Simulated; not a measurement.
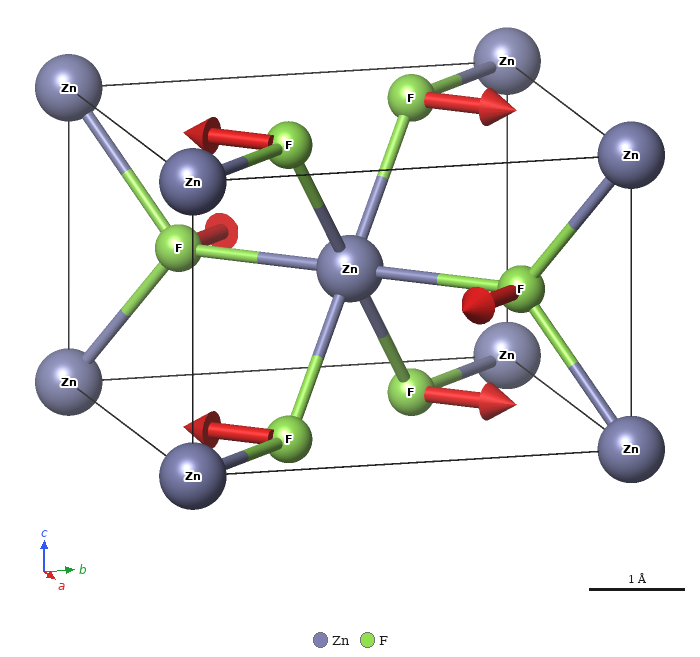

The lowest optical mode of solid ZnF₂ (a generated structure), space group P4₂/mnm (No. 136), at the zone centre. The red arrows give the relative displacements of the atoms. A ball-and-stick model of the cell of the calculation, seen slightly off an axis.

Theory: DFT PBE, scalar-relativistic, plane waves, PAW.

Input
```yaml
crystal:
  lattice:
    - [4.8012235499, 0.0, 0.0]
    - [0.0, 4.8012235499, 0.0]
    - [0.0, 0.0, 3.1748377241]
  atoms:
    - { symbol: Zn, position: [0.0, 0.0, 0.0] }
    - { symbol: Zn, position: [0.5, 0.5, 0.5] }
    - { symbol: F, position: [0.6956050618, 0.3043949382, 0.0] }
    - { symbol: F, position: [0.8043949382, 0.8043949382, 0.5] }
    - { symbol: F, position: [0.3043949382, 0.6956050618, 0.0] }
    - { symbol: F, position: [0.1956050618, 0.1956050618, 0.5] }
basis:
  ecutwfc: 420
kpoints:
  mp_grid: { grid: [6, 6, 8] }
hamiltonian:
  xc: pbe
scf:
  occupations: { method: fixed }
output:
  eigenvalues: true
phonons:
  method: dfpt
  dielectric: true
  rigid_motions: translations
  eigenvectors: true
  qmesh: [2, 2, 2]
  temperatures: { t_max: 1000, t_step: 100 }
  qpath:
    path:
      - [[0.0, 0.0, 0.0], [0.0, 0.5, 0.0], [0.5, 0.5, 0.0], [0.0, 0.0, 0.0], [0.0, 0.0, 0.5], [0.0, 0.5, 0.5], [0.5, 0.5, 0.5], [0.0, 0.0, 0.5]]
      - [[0.0, 0.5, 0.0], [0.0, 0.5, 0.5]]
      - [[0.5, 0.5, 0.0], [0.5, 0.5, 0.5]]
    npoints: 8
```

Command:
```bash
dft run input.yaml --threads 1 --pin off --max-ram 2560MiB --backend cpu --events-out ev --progress --plain --runs-dir out
```

Frequencies are those without the non-analytic (LO–TO) term.

> Is the structure stable against all modes at this point?

Yes: this softest mode has a real frequency, and so have all others here. That speaks for this wave vector alone: the rest of the zone isn't judged here. This is the B₁g mode at 72 cm⁻¹, the lowest optical level, Raman-active by symmetry. The Zn atoms stay at rest; atoms of one kind move against one another, with no net shift of their sublattice; the F–Zn bond lengths don't change to first order, so for these it is a bending, tilting or sliding motion.

Run time: the PBE phonon run behind this took 25 min on one thread of Intel Xeon at 2.5 GHz (Skylake/Cascade Lake), with a peak memory of 1.6 GiB. The host was shared, and the program was a development build.
